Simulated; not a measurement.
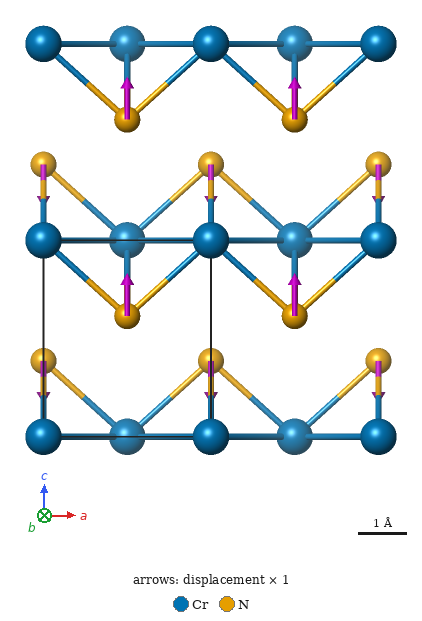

A relaxation of a crystal of CrN (a generated structure, set up in P4/nmm) (coarse preliminary run). The starting structure is drawn; purple arrows show the displacements (the part carried along by the change of the cell is left out), at their true length.

A ball-and-stick model of the cell of the calculation, repeated 2 × 1 × 2 with one cell outlined, seen along the b axis.

These are results of an electronic-structure code, DFT PBE, scalar-relativistic, plane waves, PAW, not measurements. Settings: plane-wave cutoff 420 eV; k-point mesh 6 × 6 × 4; occupations gaussian; smearing width 0.1 eV; collinear spin; cell and atoms relaxed; force threshold 0.04 eV/Å; at most 70 steps.

Which element moves most?

Nitrogen: up to 0.91 Å, against 0.00 Å for chromium.

Describe the change and its energy.

The largest moves relative to the cell, 0.91 Å, are those of N atoms. Cr stays in place. The volume changes by −1.2 %, with a = b 3.516 → 3.573 Å (+1.6 %), c 4.125 → 3.947 Å (−4.3 %). Near-neighbour distances that change, for instance: Cr–N 2.371 → 1.889 Å, Cr–Cr 2.486 → 2.526 Å. Bond angles that change, for instance: Cr–N–Cr 95.7° → 142.0°, Cr–N–Cr 63.3° → 83.9°. The space group stays P4/nmm (No. 129). Over 10 accepted moves (13 points after the start) the energy falls by 6.850 eV per cell of the calculation. Largest force component: 5.4 eV/Å at the start, 0.0094 eV/Å at the end. Pressure: −39.14 GPa at the start and 0.04 GPa at the end. The line search rejected the trial steps at points 8, 10 of the run, counted from 0. The SCF was repeated once at an unchanged geometry on a basis and grid sized afresh for the cell, which shifted the energy by 0.2 meV per cell of the calculation at most. The program noted that the starting moments weren't kept. The run may lie on a higher electronic state than the lowest, so the end point isn't shown to be the ground-state structure. Cost: 3.1 min on 1 thread of AMD EPYC 7R43 64-Core Processor (Zen 3) (shared host), peak memory 0.38 GiB.

Limits of the set-up: the k-point mesh may be coarse for a cell with partly filled bands.
